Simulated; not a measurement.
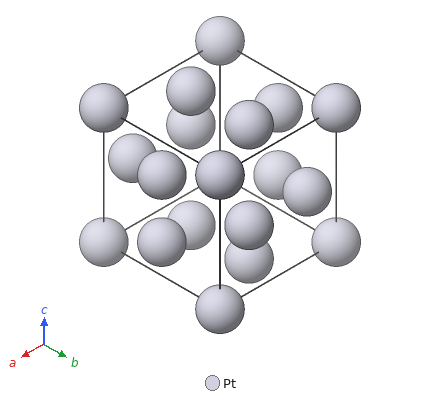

Pt (Pm-3n, No. 223): coordinates from a relaxation with DFT, r2SCAN, plane waves (500 eV) with PAW, scalar-relativistic; the starting structure was generated, so it need not be a known form of this composition.

```cif
data_structure
_symmetry_space_group_name_H-M 'Pm-3n'
_symmetry_Int_Tables_number 223
_cell_length_a 5.0267
_cell_length_b 5.0267
_cell_length_c 5.0267
_cell_angle_alpha 90.000
_cell_angle_beta 90.000
_cell_angle_gamma 90.000
_cell_volume 127.01
loop_
_atom_site_label
_atom_site_type_symbol
_atom_site_symmetry_multiplicity
_atom_site_Wyckoff_symbol
_atom_site_fract_x
_atom_site_fract_y
_atom_site_fract_z
_atom_site_occupancy
Pt1 Pt 2 a 0.00000 0.00000 0.00000 1
Pt2 Pt 6 c 0.25000 0.00000 0.50000 1
```

**What will a HAADF-like image along [111] show? Simulated incoherent Z contrast: every atom adds Z^1.7 spread by a probe of 0.54 Å full width; channelling and multiple scattering are left out. Shot noise was added.**

The columns repeat on a hexagonal net with a repeat of 4.10 Å (plane group p6mm). The brightest columns hold 2 Pt per repeat; in falling brightness follow 1 Pt (about 50 %). Brightness is counted from the darkest point of the image. The shortest distance between visible columns is 1.03 Å in projection (between Pt columns). Along the beam the structure repeats every 8.71 Å (by the cell; the image doesn't show it).

```
column  atoms along the beam per repeat  peak brightness
    Pt                             2 Pt            100 %
    Pt                             1 Pt             50 %
```

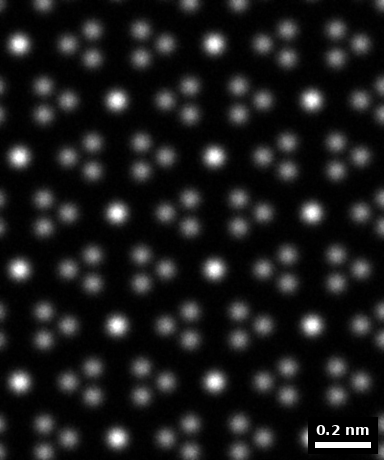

The simulated image.

Timing: the r2SCAN relaxation behind this (8 atoms in its input) took 66 s on 2 threads (processor not recorded). The program was a development build.
